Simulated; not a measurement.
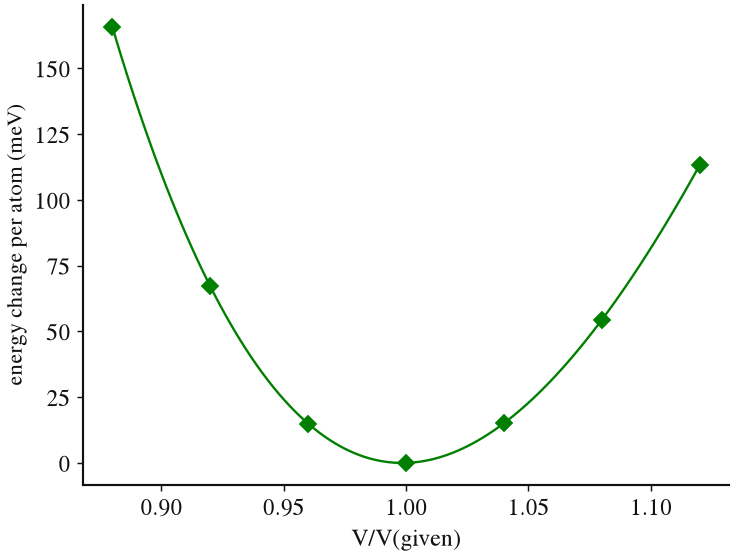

The picture above shows the energy change per atom against V/V(given).

Computed with an electronic-structure code: plane-wave DFT, scalar-relativistic PAW made under PBE with cores redone for the functional, no dispersion; the given relaxed cell is scaled uniformly, energy at zero smearing counts from the unscaled cell, pressure at the given Fermi-Dirac smearing is positive in compression. Level: PBE, no spin polarisation.

Q: For which of these solids was it computed?
A. Mn, P6_3/mmc (No. 194), 10.7 Å³/atom
B. Hf, Pm-3m (No. 221), 24.8 Å³/atom
C. V, Fd-3m (No. 227), 18.8 Å³/atom

A: A, Mn: energy change per atom from 0 meV to 166 meV, V0 10.7 Å³/atom, B0 281 GPa. The others give: V, energy change per atom from 0.00 meV to 56.48 meV, V0 18.57 Å³/atom, B0 65 GPa; Hf, energy change per atom from 0.00 meV to 92.11 meV, V0 24.74 Å³/atom, B0 72.7 GPa.

For Mn, limits of the calculation: held non-magnetic: a magnetic state may lie lower.

Timing: 21 timed runs behind this (PBE equation of state) needed 6.4 to 15 s of wall time each (median 8.6 s), on one thread (processor not recorded). The program was a development build.
